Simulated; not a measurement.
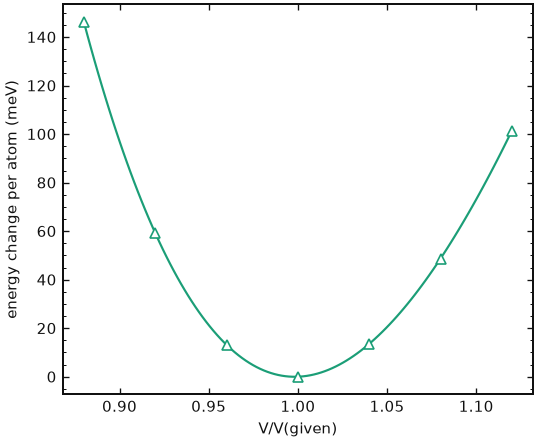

The figure shows the energy change per atom against V/V(given).

Calculation: plane-wave DFT, scalar-relativistic PAW made under PBE with cores redone for the functional, no dispersion; the given relaxed cell is scaled uniformly, energy at zero smearing counts from the unscaled cell, pressure at the given Fermi-Dirac smearing is positive in compression. Level: r2SCAN, no spin polarisation.

For which of these solids was it computed?
A. Te, Fd-3m (No. 227), 45.6 Å³/atom
B. Mn, Pm-3m (No. 221), 11.5 Å³/atom
C. La, Im-3m (No. 229), 38.5 Å³/atom

Answer. B, Mn: energy change per atom from 0 meV to 146 meV, V0 11.52 Å³/atom, B0 232 GPa. The others give: La, energy change per atom from 0.00 meV to 50.14 meV, V0 38.42 Å³/atom, B0 26 GPa; Te, energy change per atom from 0.00 meV to 74.39 meV, V0 45.64 Å³/atom, B0 28.5 GPa.

For Mn, limits of the calculation: held non-magnetic: a magnetic state may lie lower.

Timing: 21 timed runs behind this (r2SCAN equation of state) took 4.3 to 19 s of wall time each (median 8.9 s), on one thread of Intel Xeon Platinum 8259CL (Skylake/Cascade Lake). The hosts were shared, and the program was a development build.
